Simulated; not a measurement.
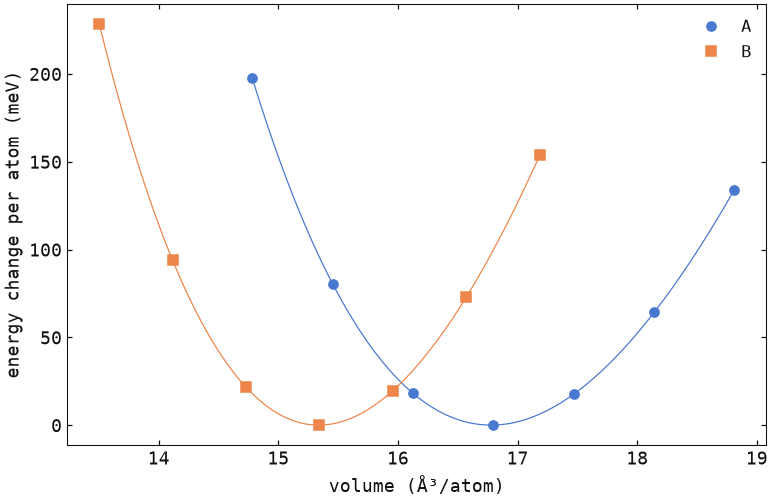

The figure compares two calculations of the energy against volume, each curve from its own zero. The first is for Mo, space group P6/mmm (No. 191).

The cell holds 3 atoms.

Method: plane-wave DFT, scalar-relativistic PAW made under PBE with cores redone for the functional, no dispersion; the given relaxed cell is scaled uniformly, energy at zero smearing counts from the unscaled cell, pressure at the given Fermi-Dirac smearing is positive in compression. Level: LDA, no spin polarisation.

wave cutoff 420 eV; smearing width 0.1 eV; k mesh 9×9×14.

In the second, the level changes from LDA to BLYP, each curve being scaled from that level's own relaxed cell.

Question: Which of A and B is the second calculation, and what did the change do?

Answer: A. The equilibrium volume rises from 15.34 to 16.78 Å³/atom (+9.4 %) and the bulk modulus falls from 269 to 213 GPa (−21 %). As usual, the local density approximation binds more tightly than this gradient-corrected functional.

V0 and the bulk modulus come from third-order Birch–Murnaghan fits.

Timing: 14 timed runs behind this (inputs of 3 atoms) took 1.3 to 4.4 s of wall time each (median 2.4 s), on 2 threads (processor not recorded). The program was a development build.
